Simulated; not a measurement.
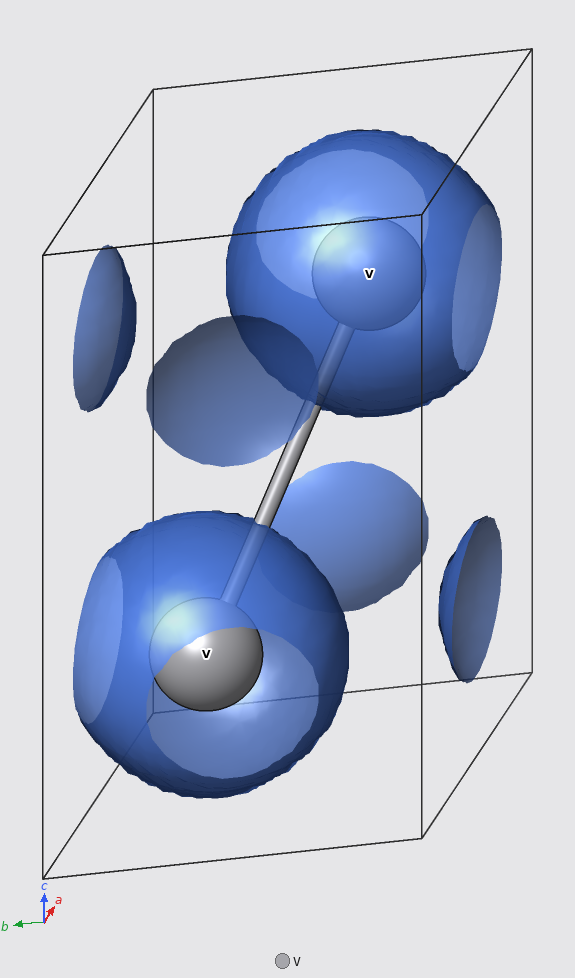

The picture shows: V. Isosurface of the valence charge density (pseudo) at 0.5 e/Å³ (blue), seen at an oblique angle. Sticks mark near contacts.

Space group P6₃/mmc; set up as V, hcp; a generated structure, not necessarily the stable one; changed on purpose from its base cell (volume × 0.96); computed pressure about 7 GPa in this cell; computed without spin polarisation.

Theory: DFT, RPBE, plane waves (420 eV) with PAW, scalar-relativistic.

Q: How is the density connected at this value?

A: At this value the density breaks into separate islands; it holds about 80 % of the electrons treated as valence (semicore included). It bridges none of the near contacts. It is pinched off along the shortest V–V (2.60 Å) and V–V (2.77 Å) contacts. On the grid the lowest density along these lines, outside the cores, is 0.3 e/Å³ (V–V, 2.60 Å) and 0.25 e/Å³ (V–V, 2.77 Å).

Q: Metal or insulator at this level of theory?

A: It has no gap at the Fermi level at this level of theory.

Timing: the RPBE equation of state behind this (2 atoms in its input) took 2.3 s of wall time on 2 threads of Arm Neoverse V1. The host was shared, so the time is rough. The program was a development build.
